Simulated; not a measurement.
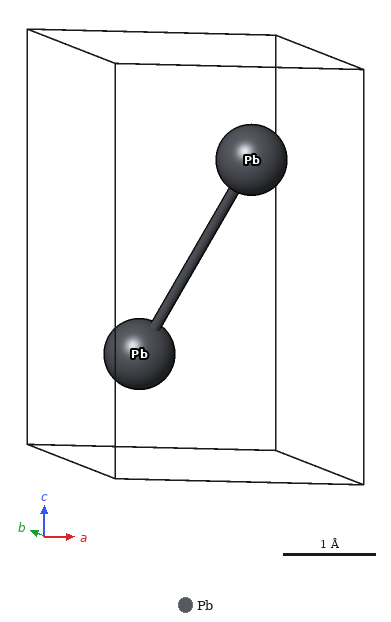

The input geometry (ball-and-stick view of the cell of the calculation, seen slightly off an axis). An atom can appear more than once, as a periodic image. Near neighbours in the periodic cell (some may lie outside the picture): Pb has 12 Pb at 2.74 to 2.78 Å.

**Geometry relaxation of Pb**

Pb (P6₃/mmc, 2 atoms in the cell), computed with DFT, PBEsol, PAW with the program's default frozen-core files, scalar-relativistic, no spin polarisation.

Its volume is 0.50 times that of the source entry. It belongs to a series of runs on one base structure; here: shape and atoms relaxed at 0.5 of the volume.

### Log
```
Engine: dft, aarch64-unknown-linux-gnu
Pseudopotentials: kind: paw
Pseudopotential: Pb, paw, valence charge 14, recommended cutoff 420 eV (normal), Pb.paw
Functional definition: PBEsol
  exchange = pbesol_x
  correlation = pbesol_c
Crystal: 2 atoms, lattice volume = 29.795 Å³
Basis set: ecut = 420 eV, 585 PW (Γ), exchange–correlation on 40×40×64 points (8 copies of the dense FFT grid, shifted against one another)
Bands: 18, of which v1, the nominal top of the filled ones, is band 14 counted from 1 (13 counted from 0)
Symmetry: 24 space group operations
Space group: P63/mmc (ITA 194), of the structure as read, at distance tolerance 3.1e-5 Å
k-points: 120 of 1568
Non-local potential: Pb, projectors of the file, l = 0: 2, l = 1: 2, l = 2: 2, l = 3: 2
PAW form: soft (Blöchl's): semilocal exchange-correlation on the pseudo side does not see the compensation charge
PAW frozen core: Pb, regenerated for the run's functional, and the local potential with it (the file was generated under x = pbe(κ = 0.804, μ = 0.2195149727645171), c = pbe(β = 0.06672455060314922))
PAW one-centre angular grid: Pb, 590 points (default); XC on 64 Gauss nodes
Initial density: superposition of atomic densities (neutral atoms: chi_scale 0, normalization atom), corrected by the library's trained network
Initial wavefunctions: pseudopotential atomic-orbital guess
Functional: x = pbesol(κ = 0.804, μ = 0.12345679012345678), c = pbesol(β = 0.046)
SCF iter   1: F=—  HF=-23501.201322 eV  |F-HF|=—  |Δ(HF+E_count)|=         —  Δρ=9.61e-3  dr2=2.28e-2  ethr=1.77e-3  ⟨swp⟩=7.4  Hψ=13429  notcnv=0
preconditioner: auto → none  [metal: Δε(μ)=0.047 eV  Ē_g=20.733 eV  σ=0.050 eV  W_gap=0.23  n_scr=8 (ndim 8)  ℏωp=36.0 eV  f_vac=0.000  D(μ)=0.56/eV (n_scr^D=2)  sad-step TF]
SCF iter   2: F=—  HF=-23501.194697 eV  |F-HF|=—  |Δ(HF+E_count)|=   6.62e-3  Δρ=5.01e-3  dr2=6.44e-3  ethr=8.14e-5  ⟨swp⟩=2.8  Hψ=4812  notcnv=0  defer=48
SCF iter   3: F=—  HF=-23501.192579 eV  |F-HF|=—  |Δ(HF+E_count)|=   2.12e-3  Δρ=8.97e-4  dr2=1.01e-4  ethr=2.30e-5  ⟨swp⟩=2.0  Hψ=4239  notcnv=0  defer=44
SCF iter   4: F=—  HF=-23501.192643 eV  |F-HF|=—  |Δ(HF+E_count)|=   6.35e-5  Δρ=7.31e-5  dr2=1.14e-6  ethr=3.60e-7  ⟨swp⟩=2.8  Hψ=4279  notcnv=0  defer=44
SCF iter   5: F=—  HF=-23501.192645 eV  |F-HF|=—  |Δ(HF+E_count)|=   2.38e-6  Δρ=7.91e-6  dr2=1.37e-8  ethr=4.07e-9  ⟨swp⟩=3.1  Hψ=4568  notcnv=0  defer=44
SCF iter   6: F=-23501.192645 eV  HF=-23501.192645 eV  |F-HF|=1.46e-11  |Δ(HF+E_count)|=   1.91e-9  Δρ=5.49e-7  dr2=2.80e-11  ethr=4.88e-11  ⟨swp⟩=8.5  Hψ=18450  notcnv=0
SCF 1 converged in 6 iterations: F = -23501.192645 eV  dr2 = 2.80e-11
  greatest PAW one-centre occupation: 0.979 electrons in one spin orbital (limit 2), on the Pb atom at site 1 (counted from 0), in its partial waves of l = 2
relax step   1: F+E_penalty+E_count = -23501.19264488 eV  Δ(F+E_penalty+E_count) = +0.000e0 eV  max|allowed force component| = 1.665e-16 eV/Å  Δτ_max = 0.0000 Å  P = +184.304 GPa  Ω = 29.795 Å³  fix = [volume]  reactions: volume +184.304 GPa  (6 SCF iters, accepted)
Basis set: ecut = 420 eV, 579 PW (Γ), exchange–correlation on 40×40×64 points (8 copies of the dense FFT grid, shifted against one another)
Initial density: handed on by an earlier stage of this run
Initial wavefunctions: those handed on with the density
iter 1 solved again at ethr=4.13e-7 eV; its pass at ethr=3.10e-3 eV (dr2=1.16e-4 eV) is discarded
SCF iter   1: F=—  HF=-23501.184058 eV  |F-HF|=—  |Δ(HF+E_count)|=         —  Δρ=9.81e-4  dr2=9.96e-5  ethr=4.13e-7  ⟨swp⟩=4.0  Hψ=19778  notcnv=0
preconditioner: auto → none  [metal: Δε(μ)=0.064 eV  Ē_g=20.839 eV  σ=0.050 eV  W_gap=0.31  n_scr=8 (ndim 8)  ℏωp=36.0 eV  f_vac=0.000  D(μ)=0.79/eV (n_scr^D=2)]
SCF iter   2: F=—  HF=-23501.184068 eV  |F-HF|=—  |Δ(HF+E_count)|=   9.76e-6  Δρ=4.85e-4  dr2=2.37e-5  ethr=3.56e-7  ⟨swp⟩=1.1  Hψ=2167  notcnv=0
SCF iter   3: F=-23501.184072 eV  HF=-23501.184072 eV  |F-HF|=2.66e-9  |Δ(HF+E_count)|=   4.56e-6  Δρ=1.60e-5  dr2=2.49e-8  ethr=7.14e-10  ⟨swp⟩=11.6  Hψ=21303  notcnv=0
SCF 2 converged in 3 iterations: F = -23501.184072 eV  dr2 = 2.49e-8
  Residual-converged pass: ⟨swp⟩=1.1  Hψ=2662  notcnv=0  max |occ|·‖R‖ = 7.1e-9 eV (tolerance 1.0e-8 eV)  dr2=2.49e-8  dr2_onsite=4.03e-9  max |Δocc| = 1.9e-10
relax step   2: F+E_penalty+E_count = -23501.18407241 eV  Δ(F+E_penalty+E_count) = +8.572e-3 eV  max|allowed force component| = 3.423e-16 eV/Å  Δτ_max = 0.0000 Å  P = +184.224 GPa  Ω = 29.795 Å³  energy of the carried Pulay correction = -1.024e-5 eV  fix = [volume]  (3 SCF iters, dr2 threshold 2.00e-7 eV, rejected (line search))
Basis set: ecut = 420 eV, 573 PW (Γ), exchange–correlation on 40×40×64 points (8 copies of the dense FFT grid, shifted against one another)
iter 1 solved again at ethr=1.65e-7 eV; its pass at ethr=3.10e-3 eV (dr2=4.61e-5 eV) is discarded
SCF iter   1: F=—  HF=-23501.195969 eV  |F-HF|=—  |Δ(HF+E_count)|=         —  Δρ=6.57e-4  dr2=4.95e-5  ethr=1.65e-7  ⟨swp⟩=3.9  Hψ=19220  notcnv=0
preconditioner: auto → none  [metal: Δε(μ)=0.077 eV  Ē_g=20.833 eV  σ=0.050 eV  W_gap=0.36  n_scr=8 (ndim 8)  ℏωp=36.0 eV  f_vac=0.000  D(μ)=0.55/eV (n_scr^D=2)]
SCF iter   2: F=—  HF=-23501.195969 eV  |F-HF|=—  |Δ(HF+E_count)|=   5.32e-7  Δρ=3.18e-4  dr2=1.10e-5  ethr=1.65e-7  ⟨swp⟩=1.0  Hψ=2178  notcnv=0
SCF iter   3: F=—  HF=-23501.195968 eV  |F-HF|=—  |Δ(HF+E_count)|=   1.69e-6  Δρ=1.54e-5  dr2=3.10e-8  ethr=3.93e-8  ⟨swp⟩=1.6  Hψ=2810  notcnv=0
SCF iter   4: F=—  HF=-23501.195968 eV  |F-HF|=—  |Δ(HF+E_count)|=   8.13e-7  Δρ=3.51e-6  dr2=2.43e-9  ethr=8.03e-12  ⟨swp⟩=11.5  Hψ=18619  notcnv=0
SCF iter   5: F=-23501.195968 eV  HF=-23501.195968 eV  |F-HF|=3.64e-12  |Δ(HF+E_count)|=   1.16e-9  Δρ=7.89e-7  dr2=6.27e-11  ethr=8.03e-12  ⟨swp⟩=8.9  Hψ=14627  notcnv=0
SCF 3 converged in 5 iterations: F = -23501.195968 eV  dr2 = 6.27e-11
relax step   3: F+E_penalty+E_count = -23501.19596844 eV  Δ(F+E_penalty+E_count) = -3.324e-3 eV  max|allowed force component| = 2.035e-16 eV/Å  Δτ_max = 0.0000 Å  P = +184.201 GPa  Ω = 29.795 Å³  energy of the carried Pulay correction = -4.072e-6 eV  fix = [volume]  reactions: volume +184.201 GPa  (5 SCF iters, accepted)
iter 1 solved again at ethr=1.38e-8 eV; its pass at ethr=3.10e-3 eV (dr2=3.87e-6 eV) is discarded
SCF iter   1: F=—  HF=-23501.196077 eV  |F-HF|=—  |Δ(HF+E_count)|=         —  Δρ=5.87e-5  dr2=3.31e-7  ethr=1.38e-8  ⟨swp⟩=3.4  Hψ=16071  notcnv=0
preconditioner: auto → none  [metal: Δε(μ)=0.049 eV  Ē_g=20.833 eV  σ=0.050 eV  W_gap=0.24  n_scr=8 (ndim 8)  ℏωp=36.0 eV  f_vac=0.000  D(μ)=0.55/eV (n_scr^D=2)]
SCF iter   2: F=-23501.196079 eV  HF=-23501.196079 eV  |F-HF|=2.43e-8  |Δ(HF+E_count)|=   1.50e-6  Δρ=2.91e-5  dr2=7.88e-8  ethr=7.14e-10  ⟨swp⟩=9.9  Hψ=18131  notcnv=0
SCF 4 converged in 2 iterations: F = -23501.196079 eV  dr2 = 7.88e-8
relax step   4: F+E_penalty+E_count = -23501.19607877 eV  Δ(F+E_penalty+E_count) = -1.103e-4 eV  max|allowed force component| = 1.018e-16 eV/Å  Δτ_max = 0.0000 Å  P = +184.210 GPa  Ω = 29.795 Å³  energy of the carried Pulay correction = -3.420e-6 eV  fix = [volume]  reactions: volume +184.210 GPa  (2 SCF iters, dr2 threshold 2.00e-7 eV, accepted)
Initial wavefunctions: pseudopotential atomic-orbital guess (no wavefunctions were taken with the density)
iter 1 solved again at ethr=1.06e-7 eV; its pass at ethr=3.10e-3 eV (dr2=2.96e-5 eV) is discarded
SCF iter   1: F=—  HF=-23501.196085 eV  |F-HF|=—  |Δ(HF+E_count)|=         —  Δρ=3.48e-5  dr2=8.67e-8  ethr=1.06e-7  ⟨swp⟩=5.0  Hψ=22355  notcnv=0
preconditioner: auto → none  [metal: Δε(μ)=0.050 eV  Ē_g=20.833 eV  σ=0.050 eV  W_gap=0.24  n_scr=8 (ndim 8)  ℏωp=36.0 eV  f_vac=0.000  D(μ)=0.55/eV (n_scr^D=2)]
SCF iter   2: F=—  HF=-23501.196084 eV  |F-HF|=—  |Δ(HF+E_count)|=   7.60e-7  Δρ=1.78e-5  dr2=2.24e-8  ethr=3.10e-10  ⟨swp⟩=3.3  Hψ=4998  notcnv=0
SCF iter   3: F=-23501.196084 eV  HF=-23501.196084 eV  |F-HF|=0.00e0  |Δ(HF+E_count)|=   1.63e-8  Δρ=3.89e-7  dr2=2.45e-11  ethr=8.03e-12  ⟨swp⟩=11.2  Hψ=19130  notcnv=0
SCF 5 converged in 3 iterations: F = -23501.196084 eV  dr2 = 2.45e-11
relax step   5: F+E_penalty+E_count = -23501.19608427 eV  Δ(F+E_penalty+E_count) = -5.501e-6 eV  max|allowed force component| = 1.665e-16 eV/Å  Δτ_max = 0.0000 Å  P = +184.210 GPa  Ω = 29.795 Å³  fix = [volume]  reactions: volume +184.210 GPa  stress off target by 3.39e-2 GPa on what of the cell is left free  SCF on the basis re-selected at this cell (its energy is not comparable with the rows above)  (3 SCF iters)
```

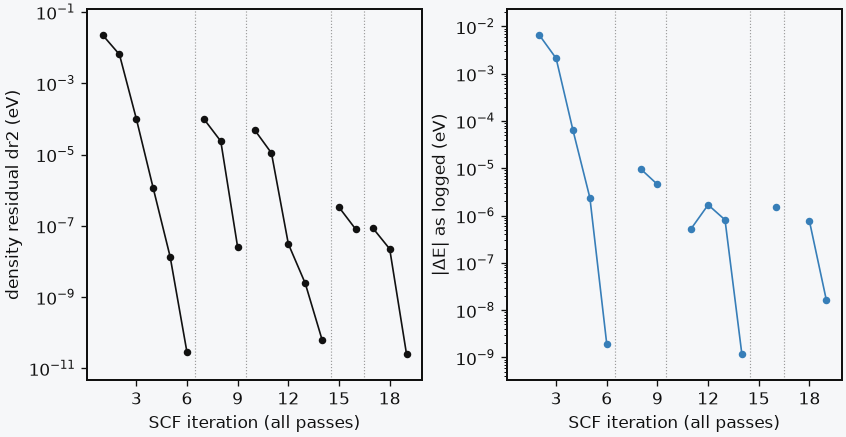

Convergence of the self-consistent field: density residual dr2 and size of the energy change against the SCF iteration. The dotted lines part the SCF passes of the relaxation: geometry steps, rejected trials and re-solves on a re-selected basis. The 5 passes take 2 to 6 iterations each, 19 in all.

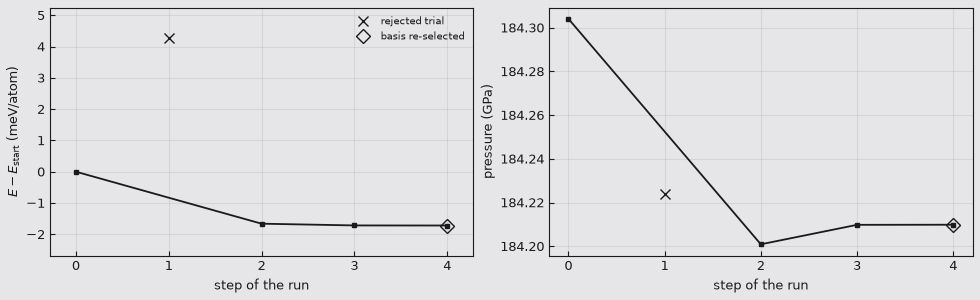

Progress of the relaxation, step by step (the first geometry is step 0 here and step 1 in the log).

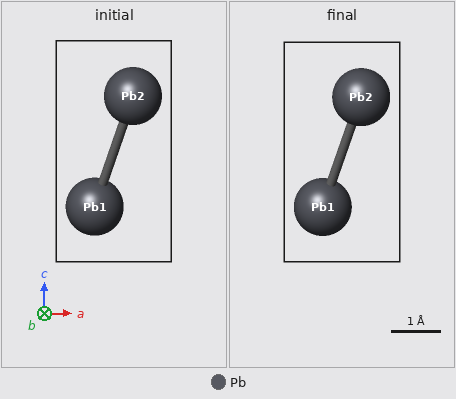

Before (left) and after (right) the relaxation, at one scale (ball-and-stick view of the cell of the calculation, along the b axis). After 3 geometry steps the energy has fallen by 1.7 meV per atom. All forces vanish by symmetry, so only the cell relaxes. Pressure: 184.30 GPa at the start and 184.21 GPa at the end. The line search rejected the trial step at point 1 (counted from 0) and went back. The atoms keep their places relative to the cell (all moves are under 0.005 Å). The drawn cell changes at constant volume: a = b 2.743 → 2.752 Å (+0.3 %), c 4.572 → 4.542 Å (−0.6 %). Among the contacts that change: Pb1–Pb2 2.781 → 2.772 Å, Pb1–Pb1 2.743 → 2.752 Å. The space group stays P6_3/mmc (No. 194). A last SCF at the same geometry on a re-selected plane-wave basis shifts the energy by next to nothing (0.0 meV per atom). (Atoms are counted from 1 in the order of the input.)

```
basis re-selected at this cell: Δ(F+E_penalty+E_count) = -5.501e-6 eV, ΔP = +0.000 GPa vs the last step (what re-selecting the basis moved, of the pressure what is left beyond the Pulay correction that the steps carried, after the strain that the cell walked since its last selection, with what the two solves' SCF thresholds leave and, on support functions, any second-order correction that the steps lacked; it is no measure of the basis error at this ecutwfc). This SCF's stress stands 3.39e-2 GPa from its target on what of the cell is left free (relax.cell.stress_tol is 5.30e-1 GPa) and its largest allowed force component is 1.67e-16 eV/Å (relax.f_tol is 5.00e-3 eV/Å): within both
SCF converged after 3 iterations
Free energy (F): -23501.196084 eV
Harris-Foulkes:  -23501.196084 eV  (|F-HF|=0.00e0)
Internal energy: -23501.191376 eV  (E = F + TS)
E sigma→0 (E₀):  -23501.193730 eV
Entropy (-TS):   -0.004708 eV (-2.354 meV/atom)
Fermi energy:    26.491699 eV
--- Per-component energies (eV) ---
  E_band       = 302.191968
  E_kinetic    = 623.914643
  E_local      = -1034.250705  (includes V_loc(G=0)·N_el)
  E_nonlocal   = 707.888488
  E_hartree    = 484.887359
  E_xc         = -455.480114
  E_vxc        = -288.162200  (∫ρ·V_xc dr)
  E_paw        = -20515.537375  (= ΣΔE_a)
  E_vpaw       = -676.973171  (= ΣTr[D̂ρ^β])
  E_aug_tail   = 0.000106  (compensation charges beyond the density's cutoff)
  E_ewald      = -3312.738010
  E_core_change = 0.124233  (= ΣΔE_core)
  E_smearing   = -0.004708  (= −TS)
  E_closure    = -0.000000  (closes the sum)
  Σ components = -23501.196084   (vs F -23501.196084, Δ=0.00e0)
--- Forces (eV/Å), atoms counted from 1 ---
  atom   1  Pb    -0.00000000     0.00000000     0.00000000
  atom   2  Pb    -0.00000000    -0.00000000     0.00000000
  max |Σ_I F_I| component: 7.40e-17 eV/Å
--- Stress (GPa, compression-positive) ---
      184.226772      -0.000000       0.000000
       -0.000000     184.226772       0.000000
        0.000000       0.000000     184.175959
  P = ⅓ Tr σ = 184.2098 GPa (1842.098 kbar)
--- Band table (eV; the first three rows and the last of 120) ---
  k-point 0: bands = ["5.9466", "6.8136", "6.9544", "7.0794", "7.0794", "7.2601", "7.2601", "7.6615", "7.6615", "8.6527", "8.6527", "16.8241", "17.3459", "34.6033", "35.9873", "36.5355", "36.6450", "36.6450"]
  k-point 1: bands = ["5.9812", "6.8401", "7.0511", "7.0511", "7.0580", "7.2349", "7.2349", "7.7354", "7.7354", "8.6348", "8.6348", "14.7740", "19.6323", "34.3527", "35.8369", "36.2898", "36.6564", "36.6564"]
  k-point 2: bands = ["6.0805", "6.7503", "7.0075", "7.0075", "7.1700", "7.1700", "7.5431", "7.9087", "7.9087", "8.5761", "8.5761", "12.7434", "22.3661", "33.4637", "35.0661", "35.7384", "36.7489", "36.7489"]
  k-point 119: bands = ["6.4503", "6.4503", "7.0682", "7.0682", "7.4534", "7.4534", "7.8482", "7.8482", "8.7030", "8.7030", "19.6248", "19.6248", "20.9048", "20.9048", "23.6167", "23.6167", "34.3314", "34.3314"]
--- Relaxed structure (4 steps of the walk, 3 accepted, 1 SCFs on fresh bases) ---
  F+E_penalty+E_count = -23501.19608427 eV   max|allowed force component| = 1.665e-16 eV/Å   (the final SCF, on the basis selected at the relaxed cell)
  cell:  # Å, volume = 29.7951 Å³
    - [2.7521630034631985, -2.8961631735676837e-11, 0.0]
    - [-1.3760815017065178, 2.3834430763692906, 0.0]
    - [0.0, 0.0, 4.542198169657817]
  atoms:
    - { symbol: Pb, position: [0.33333333333333326, 0.6666666666666666, 0.24999999999999997] }
    - { symbol: Pb, position: [0.6666666666666665, 0.3333333333333333, 0.7499999999999999] }
```

### File v_z.tsv
```
# z_ang	v_es[eV]	v_tot[eV]
# format = dft-planar-average/11
# xc	pbesol
# density_cutoff_ev	1680
# datasets	Pb=:simpson_from_first_knot:soft:shift=-1150160
# lattice	2.752163003	-0.000000000	0.000000000
# lattice	-1.376081502	2.383443076	0.000000000
# lattice	0.000000000	0.000000000	4.542198170
# sites	2
# site	82	0.000000000	1.588962051	1.135549542
# site	82	1.376081502	0.794481025	3.406648627
0.000000	2.076356e1	9.388588e0
0.141944	1.976981e1	8.203563e0
0.283887	1.687581e1	4.768610e0
0.425831	1.295157e1	-1.410919e-2
0.567775	9.332079e0	-4.736870e0
0.709718	6.736974e0	-8.473177e0
0.851662	5.214068e0	-1.094108e1
0.993606	4.492593e0	-1.226091e1
1.135550	4.292045e0	-1.266156e1
1.277493	4.492593e0	-1.226091e1
1.419437	5.214068e0	-1.094108e1
1.561381	6.736974e0	-8.473177e0
1.703324	9.332079e0	-4.736870e0
1.845268	1.295157e1	-1.410919e-2
1.987212	1.687581e1	4.768610e0
2.129155	1.976981e1	8.203563e0
2.271099	2.076356e1	9.388588e0
2.413043	1.976981e1	8.203563e0
2.554986	1.687581e1	4.768610e0
2.696930	1.295157e1	-1.410919e-2
2.838874	9.332079e0	-4.736870e0
2.980818	6.736974e0	-8.473177e0
3.122761	5.214068e0	-1.094108e1
3.264705	4.492593e0	-1.226091e1
3.406649	4.292045e0	-1.266156e1
3.548592	4.492593e0	-1.226091e1
3.690536	5.214068e0	-1.094108e1
3.832480	6.736974e0	-8.473177e0
3.974423	9.332079e0	-4.736870e0
4.116367	1.295157e1	-1.410919e-2
4.258311	1.687581e1	4.768610e0
4.400254	1.976981e1	8.203563e0
```

### Trajectory as extended XYZ (Å, eV, eV/Å), 5 frames, from step=1 to step=5
```
2
Lattice="2.7432 0.0000 0.0000 -1.3716 2.3757 0.0000 0.0000 0.0000 4.5719" Properties=species:S:1:pos:R:3:forces:R:3 step=1 energy=-23501.19264 pressure_GPa=184.30
Pb    0.0000    1.5838    1.1430    0.0000   0.0000   0.0000
Pb    1.3716    0.7919    3.4289    0.0000   0.0000   0.0000
2
Lattice="2.7703 0.0000 0.0000 -1.3851 2.3991 0.0000 0.0000 0.0000 4.4831" Properties=species:S:1:pos:R:3:forces:R:3 step=2 energy=-23501.18407 pressure_GPa=184.22 accepted=F
Pb    0.0000    1.5994    1.1208    0.0000   0.0000   0.0000
Pb    1.3851    0.7997    3.3623    0.0000   0.0000   0.0000
2
Lattice="2.7539 0.0000 0.0000 -1.3769 2.3849 0.0000 0.0000 0.0000 4.5365" Properties=species:S:1:pos:R:3:forces:R:3 step=3 energy=-23501.19597 pressure_GPa=184.20
Pb    0.0000    1.5900    1.1341    0.0000   0.0000   0.0000
Pb    1.3769    0.7950    3.4024    0.0000   0.0000   0.0000
2
Lattice="2.7522 0.0000 0.0000 -1.3761 2.3834 0.0000 0.0000 0.0000 4.5422" Properties=species:S:1:pos:R:3:forces:R:3 step=4 energy=-23501.19608 pressure_GPa=184.21
Pb    0.0000    1.5890    1.1356    0.0000   0.0000   0.0000
Pb    1.3761    0.7945    3.4066    0.0000   0.0000   0.0000
2
Lattice="2.7522 0.0000 0.0000 -1.3761 2.3834 0.0000 0.0000 0.0000 4.5422" Properties=species:S:1:pos:R:3:forces:R:3 step=5 energy=-23501.19608 pressure_GPa=184.21
Pb    0.0000    1.5890    1.1356    0.0000   0.0000   0.0000
Pb    1.3761    0.7945    3.4066    0.0000   0.0000   0.0000
```

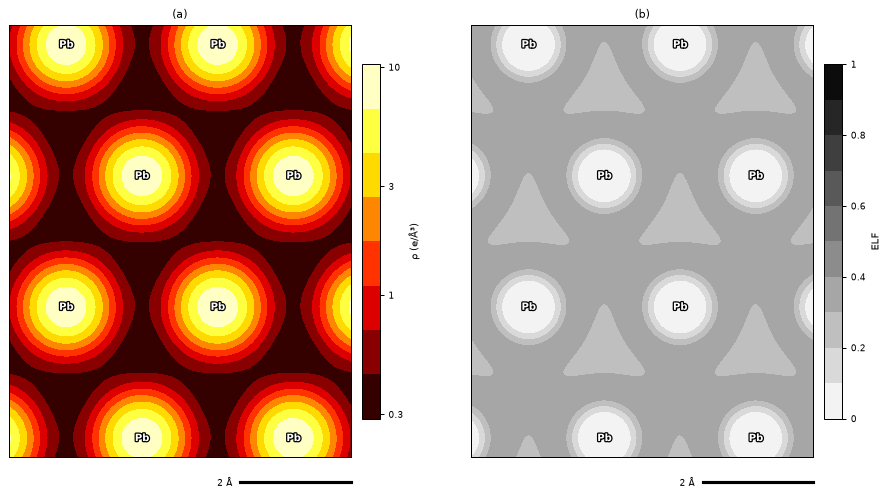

(a) valence pseudo-density; (b) ELF on the (001) plane of the conventional cell. The section cuts through Pb sites. Pb–Pb (2.75 Å): the density is about 0.41 e/Å³ at the midpoint; the ELF is about 0.30 at the midpoint (no localised pair between them). Away from the nuclei the density in this plane falls to 0.29 e/Å³ at its lowest. In a PAW calculation such maps are meaningful between the atoms, not at the nuclei.

This output came from the following input.

### Input
```yaml
crystal:
  lattice:
    - [2.7432234861, 0.0, 0.0]
    - [-1.371611743, 2.3757012272, 0.0]
    - [0.0, 0.0, 4.5718503076]
  atoms:
    - { symbol: Pb, position: [0.3333333333, 0.6666666667, 0.25] }
    - { symbol: Pb, position: [0.6666666667, 0.3333333333, 0.75] }
kpoints:
  mp_grid: { grid: [14, 14, 8] }
scf:
  occupations: { method: fermi_dirac, width: 0.05 }
hamiltonian:
  xc: pbesol
  pseudopotentials: { kind: paw }
output:
  forces: true
  stress: true
  write_density: true
  write_potential: true
  elf: true
  volumetric_format: npy
relax:
  f_tol: 0.005
  max_steps: 30
  cell: { stress_tol: 0.53, fix: [volume] }
```

Launch command:
```bash
dft run input.yaml --threads 1 --pin off --max-ram 2048MiB --backend cpu --events-out ev --progress --plain --runs-dir out
```

### Summary

- outcome: converged
- space group (tolerance 0.01 Å): P6₃/mmc (194)
- electrons treated: 28
- free energy: −23501.1961 eV
- Fermi energy: 26.492 eV
- pressure: 184.21 GPa
- final volume: 29.80 Å³
- largest force (length of the vector) at the end: under 0.001 eV/Å
- final cell: a = 2.752 Å, b = 2.752 Å, c = 4.542 Å, α = 90.00°, β = 90.00°, γ = 120.00°
- hardware: 1 thread of Arm Neoverse V2, 112 GiB of memory available, shared host
- wall time: 16 s
- peak memory: 0.35 GiB

Spin–orbit coupling is left out, which matters for Pb. The cell is under a pressure of 184 GPa at this level, so it is not at its volume of zero pressure.
